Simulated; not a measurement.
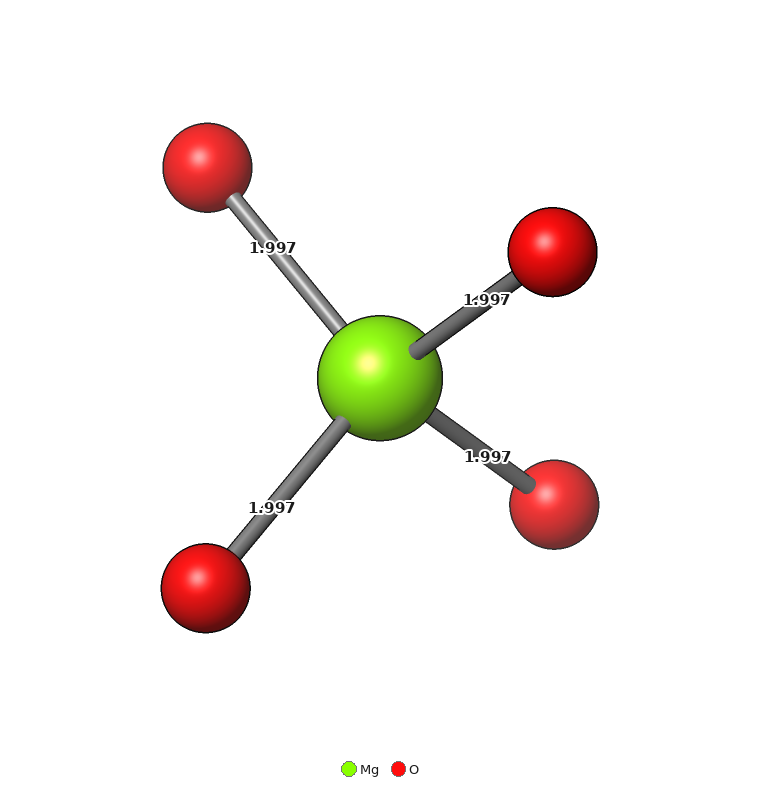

The surroundings of site Mg1 (at 0.000, 0.000, 0.000) in MgO (F-43m, No. 216), with bond lengths in Å.

Source of the atomic positions: coordinates from a relaxation with the program, DFT, PBE, PAW with the program's default frozen-core files, scalar-relativistic; the starting structure was generated, so it need not be a known form of this composition.

```
Mg O
1.0
     4.61179    0.00000    0.00000
     0.00000    4.61179    0.00000
     0.00000    0.00000    4.61179
Mg O
4 4
Direct
  0.00000 0.00000 0.00000
  0.00000 0.50000 0.50000
  0.50000 0.00000 0.50000
  0.50000 0.50000 0.00000
  0.25000 0.25000 0.75000
  0.25000 0.75000 0.25000
  0.75000 0.25000 0.25000
  0.75000 0.75000 0.75000
```

Bond valence s = exp((R0 − d)/b), R0 fitted to published crystal structures with b = 0.37 Å; R0 in Å: Mg2+–O 1.677.

Question: Calculate the bond-valence sum of Mg1 from the bonds drawn.

Answer: 4 × 0.421 = 1.68 v.u., against a formal valence of 2: underbonded (bonds long for this ion) by 0.32.

Question: And over the whole structure?

Answer:
```
site              x, y, z  formal valence  bond-valence sum  difference
 Mg1  0.000, 0.000, 0.000              +2              1.72       -0.28
  O1  0.250, 0.250, 0.750              −2              1.72       -0.28
```

These sums include all anions within 5 Å. The global instability index (root mean square of the differences over all atoms) is 0.28 v.u.: above 0.2, which by the usual rule of thumb marks a strained structure, or a parameter that doesn't suit the bond. Cells relaxed with PBE tend to have slightly long bonds, which would lower such sums; a cell held at other lengths needn't follow.

Cost: the run behind this (2 atoms in its input) took 14 s (wall time) on one thread of Arm Neoverse V2, with a peak memory of 0.3 GiB. Command: `dft run input.yaml --threads 1 --pin off --max-ram 2048MiB --backend cpu --events-out ev --progress --plain --runs-dir out`. The host was shared, and the program was a development build.
